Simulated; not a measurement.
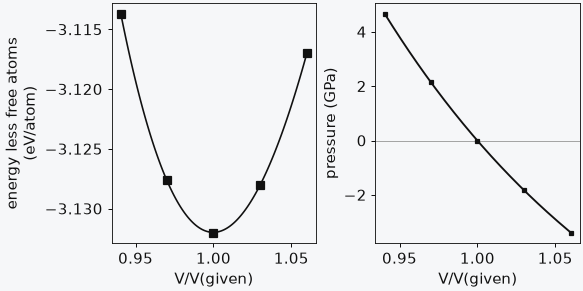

The picture above shows the energy less free atoms and pressure against V/V(given) for Se, space group P6_3/mmc (No. 194).

Cell as given: a = 3.684 Å, b = 3.684 Å, c = 3.813 Å, α = 90.00°, β = 90.00°, γ = 120.00°; 2 atoms.

How it was computed, with an electronic-structure code: periodic Kohn-Sham DFT of a crystal at fixed atoms, scaled to the stated factor times the given cell; pressure positive in compression, energy less spherical unpolarised free atoms. Level: PBE.

method all-electron LAPW; relativity scalar; k mesh 19×19×10; occupations Fermi–Dirac; smearing width 0.03 eV; basis error target 0.5 (meV/atom); nucleus Gaussian.

V(given) is 22.40 Å³/atom.

### Give the fitted equation-of-state parameters.

A third-order Birch–Murnaghan fit gives V0 = 22.40 Å³/atom, B0 = 66.1 GPa and B′ = 4.6.

### How does the pressure vary with V/V(given)?

It falls from 4.662 GPa at V/V(given) 0.941 to −3.385 GPa at 1.060, and changes sign near 1.000.

Caveats: the atomic fractions, and in a volume scan the shape, are frozen while scaling, which makes layered, chain and framework solids too stiff.

Time and hardware: 5 timed runs behind this (inputs of 2 atoms) took 48 to 62 s of wall time each (median 58 s), on one thread of Intel Xeon Platinum 8259CL (Skylake/Cascade Lake). Launch command: `dft run input.yaml --threads 1 --pin off --max-ram 2048MiB --backend cpu --events-out ev --progress --plain --runs-dir out`. The hosts were shared, and the program was a development build.
